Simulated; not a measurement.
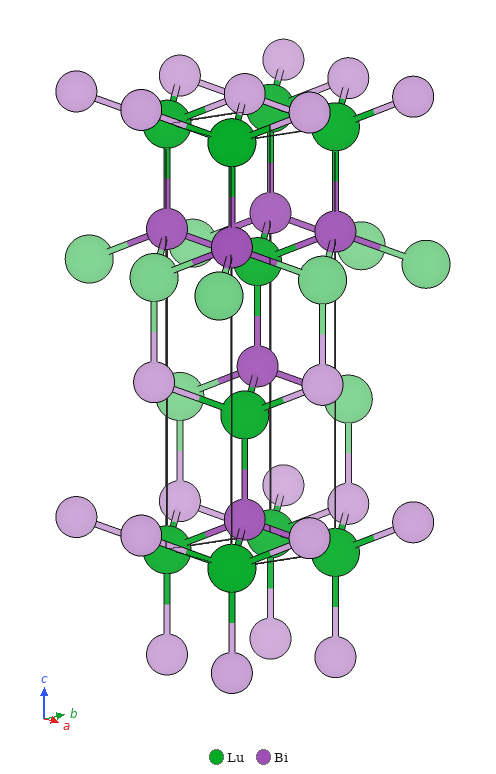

Ball-and-stick drawing of the structure, looking slightly off an axis. The frame is the conventional unit cell; atoms at its boundary are shown with their periodic copies. Every bond is drawn to its end, so some atoms lie outside the box, in fainter colours.

LuBi, space group R3m (No. 160), a = 4.897 Å, b = 4.897 Å, c = 12.354 Å, α = 90.00°, β = 90.00°, γ = 120.00°. Source of the structure: a structure type filled with these elements by a generator (whether the compound takes this form wasn't checked). The cell was then strained or its atoms displaced on purpose. The program was used for an electronic-structure calculation on it.

This one geometry was computed with an electronic-structure code (DFT, plane waves, PAW) at three levels of theory: PBE, r2SCAN and HSE06. It was relaxed with r2SCAN and then strained.

**How does the band gap change with the level of theory?**

PBE: a gap of 1.46 eV, direct; r2SCAN: a gap of 1.77 eV, direct; HSE06: a gap of 2.09 eV, direct.

**Collect the results in a table.**

| level | cutoff (eV) | k-mesh of the run's cell | gap (eV) | pressure (GPa) |
| --- | --- | --- | --- | --- |
| PBE | 420 | 6×6×6 | 1.46 | -0.2 |
| r2SCAN | 500 | 6×6×6 | 1.77 | -1.1 |
| HSE06 | 420 | 4×4×4 | 2.09 | -0.5 |

Gaps are taken on the k-mesh, the band path or extra points of each run.

Wall-clock times with 2 atoms in the input: PBE single point, 10 s; r2SCAN single point, 22 s; HSE06 single point, 2.3 min. They ran on 2 threads (processor not recorded). This isn't a like-for-like benchmark. The program was a development build.
